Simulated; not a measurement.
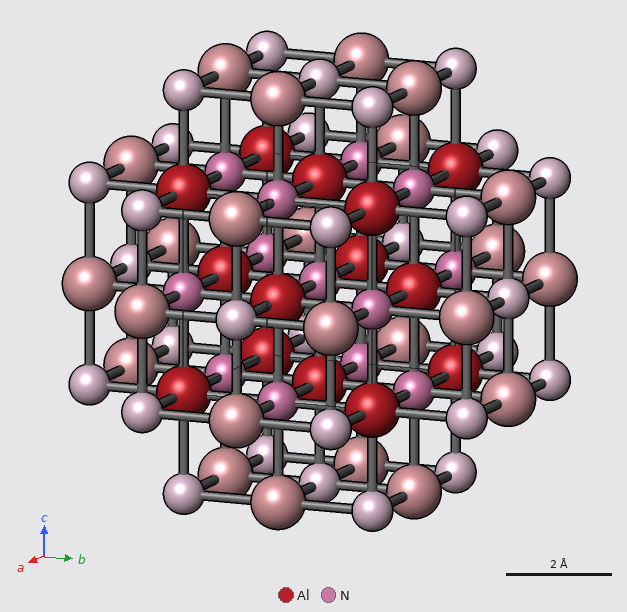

Drawn in the ball-and-stick manner and seen slightly off an axis. The parallelepiped is the conventional unit cell. Neighbours across the faces are drawn wherever a bond reaches them, in fainter colours.

AlN, rock salt (NaCl type), space group Fm-3m (No. 225), a = 3.937 Å, b = 3.937 Å, c = 3.937 Å, α = 90.00°, β = 90.00°, γ = 90.00°. Origin of the cell: a structure type filled with these elements by a generator (whether the compound takes this form wasn't checked). The cell was then strained or its atoms displaced on purpose. The program was used for an electronic-structure calculation on it.

This one geometry was computed with an electronic-structure code (DFT, plane waves, PAW) at three levels of theory: HSE06, PBE and r2SCAN. It was relaxed with r2SCAN and then strained.

> Which level gives the highest pressure at this volume, and what does that say about its equilibrium volume?

Highest: PBE (30.8 GPa), which points to the largest equilibrium volume. Lowest, with the smallest volume: HSE06 (22.6 GPa). Levels within 0.5 GPa of each other can't be told apart.

> How does the band gap change with the level of theory?

PBE: a gap of 5.14 eV, indirect; r2SCAN: a gap of 5.87 eV, indirect; HSE06: a gap of 6.42 eV, indirect.

> Collect the results in a table.

| level | cutoff (eV) | k-mesh of the run's cell | gap (eV) | pressure (GPa) |
| --- | --- | --- | --- | --- |
| HSE06 | 420 | 8×8×8 | 6.42 | 22.6 |
| PBE | 420 | 10×10×10 | 5.14 | 30.8 |
| r2SCAN | 500 | 10×10×10 | 5.87 | 24.3 |

Gaps are taken on the k-mesh, the band path or extra points of each run.

Wall-clock times with 2 atoms in the input: PBE single point, 0.58 s; r2SCAN single point, 1 s; HSE06 single point, 12 s. They ran on 4 threads of Arm Neoverse V1. Launch command: `dft run input.yaml --threads 4 --pin off --max-ram 4608MiB --backend cpu --events-out ev --progress --plain --runs-dir out`. Each time covers all that its run computed. The hosts were shared, so the times are rough. The program was a development build.
